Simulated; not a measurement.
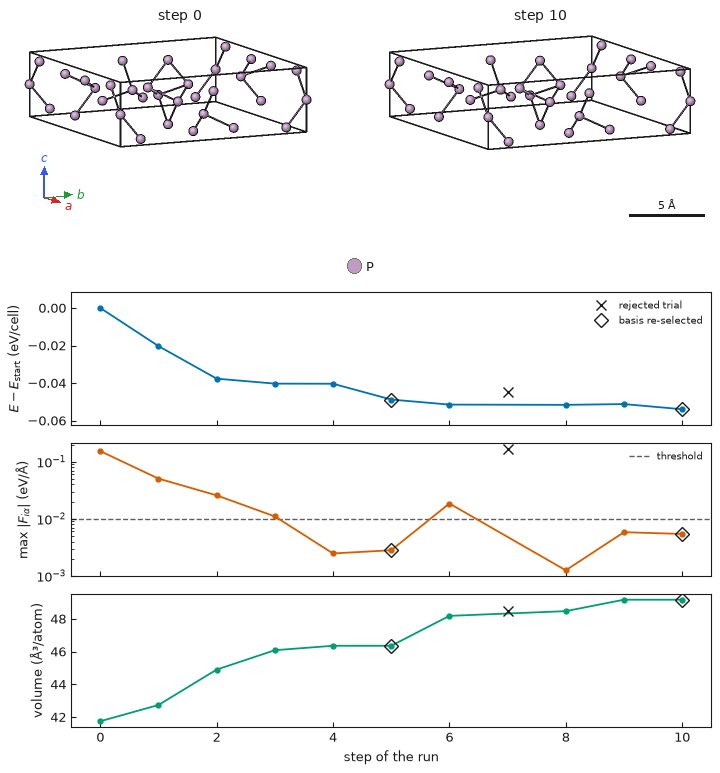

First and last geometry of a relaxation of solid P (a generated structure, set up in I4_1/amd), with the history of the run. Style: ball-and-stick. Shown: the conventional cell (2 times the calculation's cell), slightly off an axis. Lengths and directions refer to the drawn axes.

Level of theory: DFT PBE, scalar-relativistic, plane waves, PAW. Set-up: plane-wave cutoff 420 eV; k-point mesh 10 × 10 × 10; occupations gaussian; smearing width 0.1 eV; no spin polarisation; cell and atoms relaxed; force threshold 0.01 eV/Å; at most 80 steps.

Did the run converge, and what did it change?

It converged. After 7 accepted moves (10 points after the start) the energy has fallen by 53.9 meV per cell of the calculation. Largest force component: 0.15 eV/Å at the start, 0.0054 eV/Å at the end. Pressure: 0.50 GPa at the start and 0.01 GPa at the end. The line search rejected the trial step at point 7 of the run, counted from 0. The SCF was repeated twice at an unchanged geometry on a basis and grid sized afresh for the cell, which shifted the energy by 8.4 meV per cell of the calculation at most. The largest moves relative to the cell, 0.12 Å, are those of P atoms. Cell: a = b 13.840 → 15.033 Å (+8.6 %), c 4.359 → 4.351 Å (−0.2 %). Volume +17.8 %. Among the contacts that change: P–P 2.315 → 2.330 Å. The space group stays I4_1/amd (No. 141).

Cost: the PBE cell relaxation behind this (10 atoms in its input) needed 18 min on one thread of Arm Neoverse V2, with a peak memory of 1.5 GiB. Launch command: `dft run input.yaml --threads 1 --pin off --max-ram 2560MiB --backend cpu --events-out ev --progress --plain --runs-dir out`. The host was shared, and the program was a development build.
